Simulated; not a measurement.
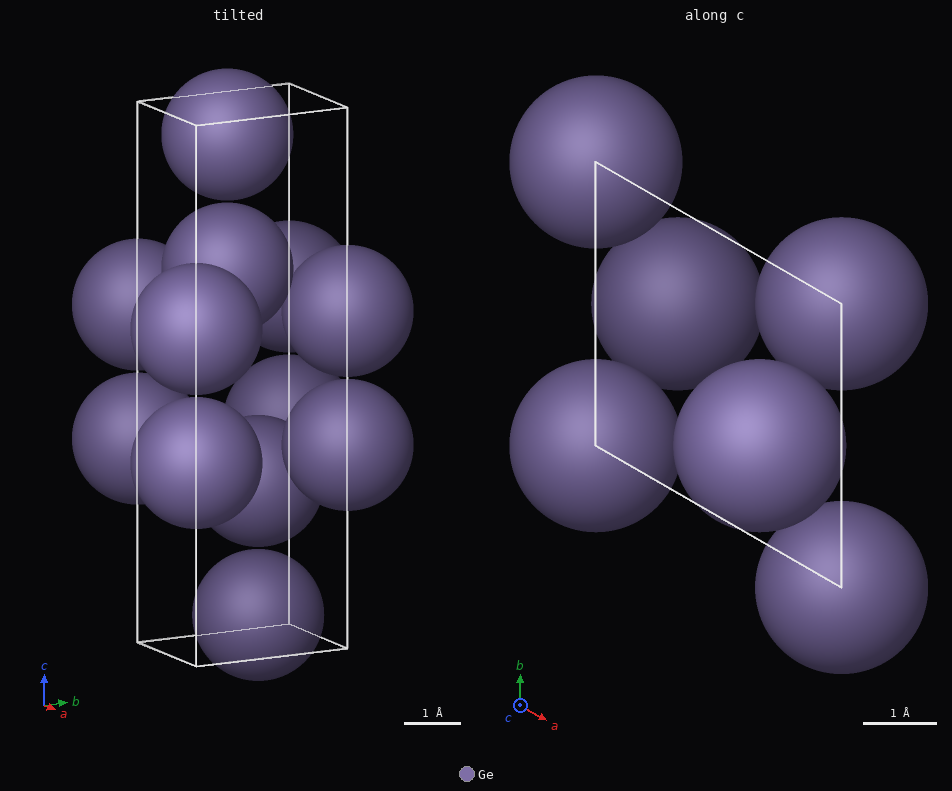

Space-filling drawing of the structure, looking slightly off an axis and along the c axis. The conventional unit cell is outlined; an atom on or near a face, edge or corner is repeated at each equivalent position.

Ge, space group R-3m (No. 166), a = 3.932 Å, b = 3.932 Å, c = 9.895 Å, α = 90.00°, β = 90.00°, γ = 120.00°. The model was built from a structure type filled with this element by a generator (whether the element takes this form wasn't checked). The cell was then strained or its atoms displaced on purpose. It was run through an electronic-structure code as a DFT input.

This one geometry was computed with an electronic-structure code (DFT, plane waves, PAW) at four levels of theory: r2SCAN, r2SCAN with spin-orbit coupling, HSE06 and PBE. It was relaxed with r2SCAN and then strained.

Question: Which level gives the highest pressure at this volume, and what does that say about its equilibrium volume?

Answer: Highest: PBE (5.6 GPa), which points to the largest equilibrium volume. Lowest, with the smallest volume: r2SCAN (2.6 GPa) and r2SCAN with spin-orbit coupling (2.6 GPa). Levels within 0.5 GPa of each other can't be told apart.

Question: How does the band gap change with the level of theory?

Answer: PBE: a gap of 0.07 eV, indirect; r2SCAN with spin-orbit coupling: a gap of 0.26 eV, indirect; r2SCAN: a gap of 0.36 eV, indirect; HSE06: a gap of 0.70 eV, indirect.

Question: Collect the results in a table.

Answer:
| level | cutoff (eV) | k-mesh of the run's cell | gap (eV) | pressure (GPa) |
| --- | --- | --- | --- | --- |
| r2SCAN | 500 | 8×8×8 | 0.36 | 2.6 |
| r2SCAN with spin-orbit coupling | 500 | 8×8×8 | 0.26 | 2.6 |
| HSE06 | 420 | 6×6×6 | 0.70 | 3.1 |
| PBE | 420 | 8×8×8 | 0.07 | 5.6 |

Gaps are taken on the k-mesh, the band path or extra points of each run.

Cost: 4 timed runs behind this (inputs of 2 atoms) took 1.4 to 41 s of wall time each, on 2 threads of AMD EPYC 7R13 (Zen 3), plus one NVIDIA H100 GPU for 2 of the runs. Of these: PBE single point, 1.4 s on 2 threads; r2SCAN single point, 2.8 s on 2 threads; HSE06 single point, 41 s on one NVIDIA H100 GPU, with 2 threads. The times give a sense of scale, and aren't a controlled comparison. The hosts were shared, and the program was a development build.
